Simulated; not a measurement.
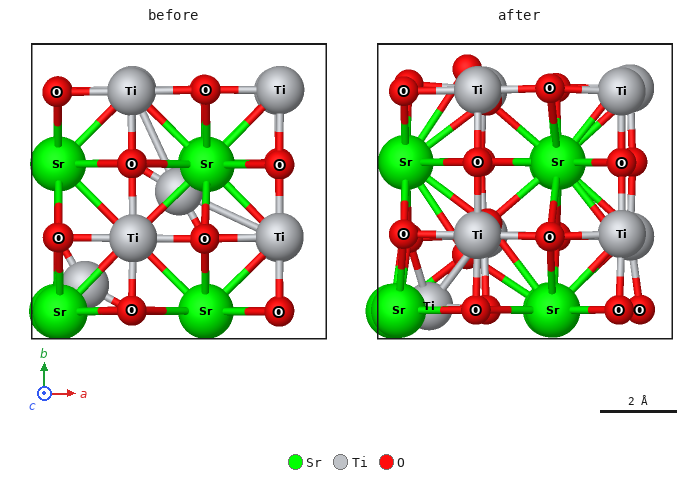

The structure of a defect cell of composition Sr₈Ti₉O₂₄ before (left) and after (right) a relaxation, at one scale.

The picture is a ball-and-stick view of the cell of the calculation (origin shifted), seen along the c axis.

Level of theory: DFT, PBEsol, PAW, plane waves.

Input file:
```yaml
crystal:
  lattice:
    - [7.782821, 0.000000, 0.000000]
    - [0.000000, 7.782821, 0.000000]
    - [0.000000, 0.000000, 7.782821]
  atoms:
    - { symbol: Sr, position: [0.994626, 0.000734, 0.001746] }
    - { symbol: Sr, position: [0.006613, 0.998285, 0.500506] }
    - { symbol: Sr, position: [0.998192, 0.500827, 0.002963] }
    - { symbol: Sr, position: [0.001006, 0.500180, 0.499094] }
    - { symbol: Sr, position: [0.501729, 0.000491, 0.997668] }
    - { symbol: Sr, position: [0.499975, 0.000693, 0.504622] }
    - { symbol: Sr, position: [0.499130, 0.500700, 0.000060] }
    - { symbol: Sr, position: [0.505293, 0.498630, 0.496533] }
    - { symbol: Ti, position: [0.090688, 0.090033, 0.249939], spin: 0.25 }
    - { symbol: Ti, position: [0.254270, 0.248461, 0.751128] }
    - { symbol: Ti, position: [0.251045, 0.751287, 0.250037] }
    - { symbol: Ti, position: [0.247372, 0.746332, 0.752120] }
    - { symbol: Ti, position: [0.750063, 0.248717, 0.248956] }
    - { symbol: Ti, position: [0.750856, 0.253233, 0.745803] }
    - { symbol: Ti, position: [0.745505, 0.748595, 0.253389] }
    - { symbol: Ti, position: [0.753054, 0.751532, 0.746973] }
    - { symbol: Ti, position: [0.409631, 0.407460, 0.253477], spin: 0.25 }
    - { symbol: O, position: [0.250256, 0.250313, 0.002124], spin: 0.25 }
    - { symbol: O, position: [0.250032, 0.251622, 0.500043], spin: 0.25 }
    - { symbol: O, position: [0.252411, 0.752157, 0.999541] }
    - { symbol: O, position: [0.244797, 0.751726, 0.497858] }
    - { symbol: O, position: [0.753168, 0.246756, 0.997303] }
    - { symbol: O, position: [0.750248, 0.247976, 0.496884] }
    - { symbol: O, position: [0.746479, 0.750070, 0.999466] }
    - { symbol: O, position: [0.749724, 0.750191, 0.498443] }
    - { symbol: O, position: [0.997715, 0.250768, 0.249282], spin: 0.25 }
    - { symbol: O, position: [0.002219, 0.250686, 0.752152] }
    - { symbol: O, position: [0.998822, 0.747778, 0.248466] }
    - { symbol: O, position: [0.996294, 0.743674, 0.748860] }
    - { symbol: O, position: [0.497406, 0.249703, 0.251266], spin: 0.25 }
    - { symbol: O, position: [0.496269, 0.246008, 0.747673] }
    - { symbol: O, position: [0.495403, 0.753322, 0.248553] }
    - { symbol: O, position: [0.500894, 0.751511, 0.751704] }
    - { symbol: O, position: [0.250134, 0.001935, 0.252824], spin: 0.25 }
    - { symbol: O, position: [0.248978, 0.004392, 0.752903] }
    - { symbol: O, position: [0.251584, 0.503027, 0.250752], spin: 0.25 }
    - { symbol: O, position: [0.249876, 0.501558, 0.753375] }
    - { symbol: O, position: [0.750540, 0.003169, 0.253751] }
    - { symbol: O, position: [0.749768, 0.998603, 0.745304] }
    - { symbol: O, position: [0.748156, 0.504441, 0.250783] }
    - { symbol: O, position: [0.750714, 0.497828, 0.752024] }
  symmetry: { detect: false }
kpoints:
  mp_grid: { grid: [1, 1, 1], shift: [0.25, 0.25, 0.25] }
hamiltonian:
  xc: pbesol
magnetization:
  spin_polarized: true
scf:
  occupations: { method: fermi_dirac, width: 0.01 }
relax:
  f_tol: 0.03
  max_steps: 80
  escape_saddle: false
  adjacent_minimum: "off"
output:
  forces: true
  eigenvalues: true
  populations: true
```

Command:
```bash
dft run in.yaml --threads 7 --pin off --max-ram 13300MiB --runs-dir r --events-out ev --progress --plain
```

Q: What changed between the two?

A: The energy falls by 29.813 eV per cell of the calculation in 21 geometry steps. Largest force component: 25 eV/Å at the start, 0.018 eV/Å at the end. The largest move is that of Ti17, 1.58 Å along [−1 −1 0]. By element the largest moves are Ti 1.58 Å, Sr 0.79 Å, O 0.65 Å. The lattice vectors keep their values. Among the contacts that change: Ti17–O26 3.430 → 2.005 Å, Ti17–O34 3.391 → 2.039 Å, Ti9–O20 3.507 → 2.194 Å, Sr1–O34 2.788 → 4.075 Å. New near contacts form: Ti17–O18 (2.62 → 2.00 Å), Ti17–O19 (2.59 → 1.97 Å), Ti17–O26 (3.43 → 2.00 Å), Ti17–O34 (3.39 → 2.04 Å). Near contacts open: Sr1–O26 (2.74 → 3.62 Å), Sr1–O34 (2.79 → 4.08 Å), Ti13–Ti17 (2.92 → 3.87 Å). Bond angles that change, for instance: O26–Ti9–O34 149.0° → 90.1°, O30–Ti17–O36 150.2° → 92.3°, Ti13–Ti9–O34 176.0° → 125.5°. The program noted that the starting moments weren't kept. The run took 3.8 min on 7 threads of Arm Neoverse-V2, peak memory 1.5 GiB.

Limits of the set-up: the periodic images lie only 7.8 Å apart, so the values are limited by the cell's size.
